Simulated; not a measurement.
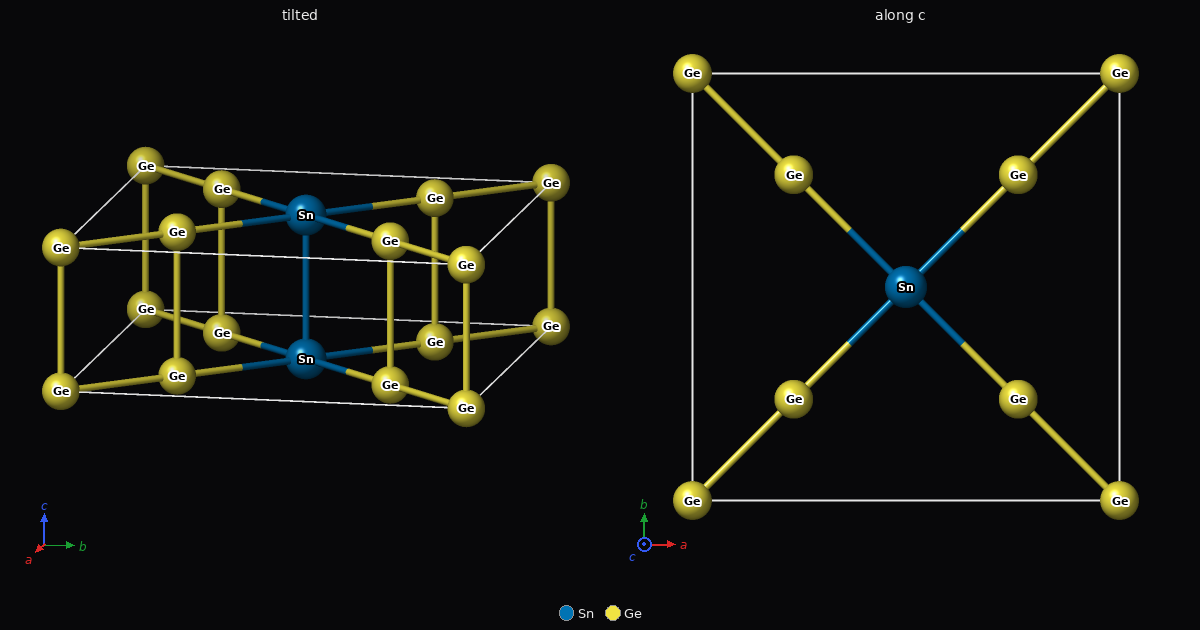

The figure gives a ball-and-stick picture of the atoms, viewed slightly off an axis and along the c axis. The conventional unit cell is outlined; an atom on or near a face, edge or corner is repeated at each equivalent position. Cell: a = 7.73 Å, b = 7.73 Å, c = 2.74 Å, α = 90.00°, β = 90.00°, γ = 90.00°.

The initial geometry was a random cell made by a generator, so it need not be a real form of the compound. Earlier steps of the study may have refined or changed the cell and positions. It went into a calculation with the program.

Q: Notes on the structure:

A: Formula: SnGe₅. It belongs to space group P4/mmm (No. 123) and has a primitive tetragonal lattice. The cell holds 6 atoms (1 Sn, 5 Ge), Z = 1. Sn is surrounded by four Ge and two Sn in an octahedral arrangement (about 2.9 Å to Ge, 2.7 Å to Sn). Ge takes two kinds of site: 4j with three Ge and one Sn in a distorted square planar arrangement (about 2.6 to 2.7 Å to Ge, 2.9 Å to Sn); 1a with six Ge in an octahedral arrangement at about 2.6 to 2.7 Å. The bonds build a three-dimensional framework.

The calculation used DFT PBE, scalar-relativistic, plane waves, PAW, with wavefunction cutoff 420 eV, k-point mesh 6×6×14, Gaussian smearing of 0.1 eV, no spin polarisation.

Q: Is the electronic structure metallic or gapped?

A: No gap: in this calculation bands cross the Fermi level.

Q: State the Bader charges by element.

A: Sn +0.18 e; Ge -0.08 to -0.03 e.

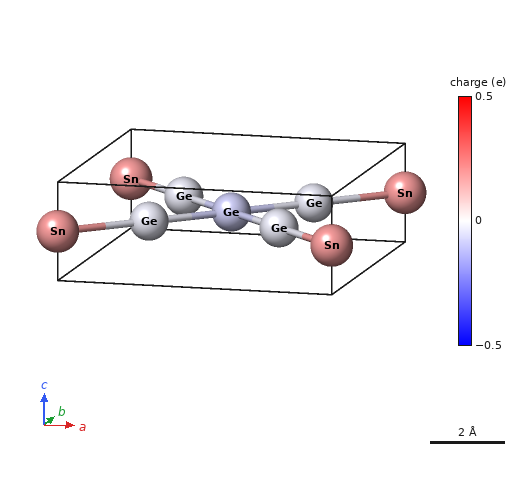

The atoms coloured by those charges. The run's cell of 6 atoms is drawn, so axes and origin can differ from the first picture.

Q: Does the calculation find this structure at rest?

A: Yes. All forces vanish to within 0.01 eV/Å. The pressure is 0.0 GPa, close to zero.

Cost: the PBE single point behind this (6 atoms in its input) took 3.2 min of wall time on one thread of Intel Xeon Platinum 8259CL (Skylake/Cascade Lake), with a peak memory of 1.1 GiB. Launch command: `dft run input.yaml --threads 1 --pin off --max-ram 2560MiB --backend cpu --events-out ev --progress --plain --runs-dir out`. The host was shared, and the program was a development build.
